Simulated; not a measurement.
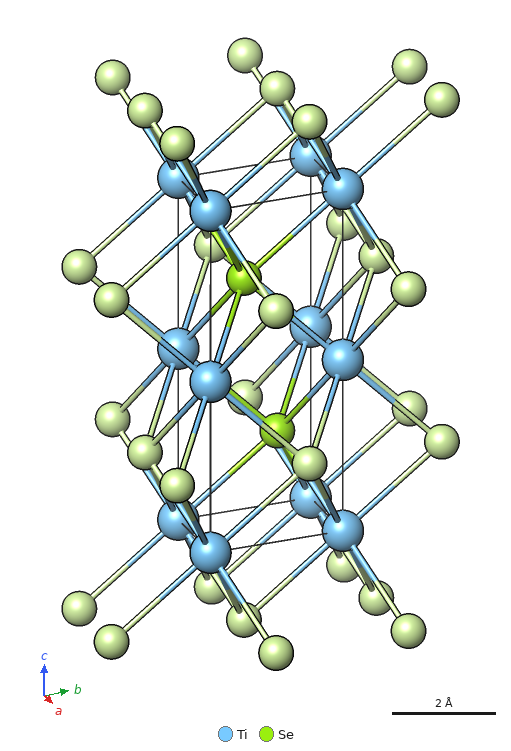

The crystal in a ball-and-stick representation, seen slightly off an axis. One conventional unit cell is framed, with atoms on its boundary repeated. Every bond is drawn to its end, so some atoms lie outside the box, in fainter colours.

TiSe, nickel arsenide (NiAs) type, space group P6_3/mmc (No. 194), a = 3.416 Å, b = 3.416 Å, c = 6.823 Å, α = 90.00°, β = 90.00°, γ = 120.00°. It goes back to a structure type filled with these elements by a generator (whether the compound takes this form wasn't checked). Earlier steps of the study, as a rule a relaxation of our own, may have changed the cell and positions, so they can lie some per cent off the listed ones. It was run through an electronic-structure code as a DFT input.

This one geometry was computed with an electronic-structure code (DFT, plane waves, PAW) at three levels of theory: LDA, PBEsol and PBE with spin-orbit coupling.

**Which level gives the highest pressure at this volume, and what does that say about its equilibrium volume?**

Highest: PBE with spin-orbit coupling (0.0 GPa), which points to the largest equilibrium volume. Lowest, with the smallest volume: LDA (-8.3 GPa). Levels within 0.5 GPa of each other can't be told apart.

**How does the band gap change with the level of theory?**

All levels give a metal.

**Collect the results in a table.**

| level | cutoff (eV) | k-mesh of the run's cell | gap (eV) | pressure (GPa) | absolute moment (μB/atom) |
| --- | --- | --- | --- | --- | --- |
| LDA | 420 | 12×12×6 | metal | -8.3 | 0.00 |
| PBEsol | 420 | 12×12×6 | metal | -5.1 | 0.00 |
| PBE with spin-orbit coupling | 420 | 12×12×6 | metal | 0.0 | 0.00 |

Gaps are taken on the k-mesh, the band path or extra points of each run.

Wall times with 4 atoms in the input: LDA single point, 8.4 s; PBEsol single point, 8.6 s; PBE single point with spin-orbit coupling, 2.1 min. They ran on 2 threads of Arm Neoverse V2. Launch command: `dft run input.yaml --threads 2 --pin off --max-ram 2662MiB --backend cpu --events-out ev --progress --plain --runs-dir out`. This isn't a like-for-like benchmark. The hosts were shared with other jobs. The program was a development build.
